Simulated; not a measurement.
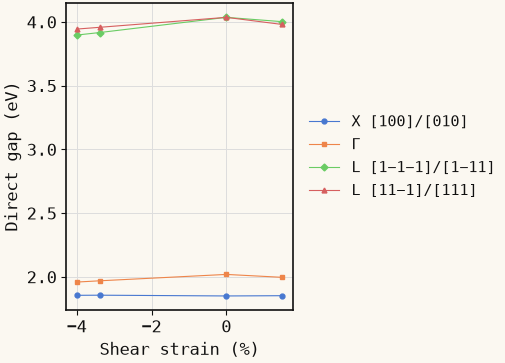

Direct gap at each named k point.

System: fluorite-type TiO₂, space group Fm-3m (No. 225), 3 atoms in the primitive cell, relaxed with r2SCAN; unstrained, cubic a = 4.794 Å. The cell is sheared in the xy plane (engineering strain), and the atoms are relaxed again with r2SCAN. Points keep the names and reduced coordinates of the unstrained primitive cell. Method: PBE, built-in PAW set, no spin polarisation, no spin-orbit coupling, 10×10×10 k mesh, 420 eV cutoff, Fermi-Dirac smearing of 0.02 eV.

How does each gap move from −4 % to +1.5 %?

X [100]/[010] stays within 0.01 eV, Γ goes from 1.96 through a maximum of 2.02 eV near 0 % to 2.00 eV, L [1−1−1]/[1−11] goes from 3.90 through a maximum of 4.04 eV near 0 % to 4.00 eV and L [11−1]/[111] goes from 3.94 through a maximum of 4.04 eV near 0 % to 3.98 eV.

How fast does it move with strain?

A straight line through the points has a slope of −1 at X [100]/[010] (meV for each 1 % of strain). No slope is given for Γ, L [1−1−1]/[1−11] and L [11−1]/[111], where the curve bends too much.

The values:
| strain | X [100]/[010] (eV) | Γ (eV) | L [1−1−1]/[1−11] (eV) | L [11−1]/[111] (eV) |
| --- | --- | --- | --- | --- |
| −4 % | 1.85 | 1.96 | 3.90 | 3.94 |
| −3.38 % | 1.86 | 1.97 | 3.92 | 3.96 |
| 0 % | 1.85 | 2.02 | 4.04 | 4.04 |
| +1.5 % | 1.85 | 2.00 | 4.00 | 3.98 |

The smallest gap over all k points computed is 1.15, 1.15, 1.14 and 1.15 eV in turn; it lies up to 0.71 eV under the lowest value plotted. LDA, GGA and most meta-GGA functionals understate gaps. The cell was built by a generator and needn't be a form met in nature. The usual form of TiO2 is rutile or anatase.

Time and hardware: 4 timed runs behind this (PBE single point; inputs of 3 atoms) took 1.1 to 12 s of wall time each, on 2 to 4 threads of Arm Neoverse V2 (where recorded). Launch command of the longest: `dft run input.yaml --threads 2 --pin off --max-ram 2211MiB --backend cpu --events-out ev --progress --plain --runs-dir out`. Some hosts were shared with other jobs. The program was a development build.
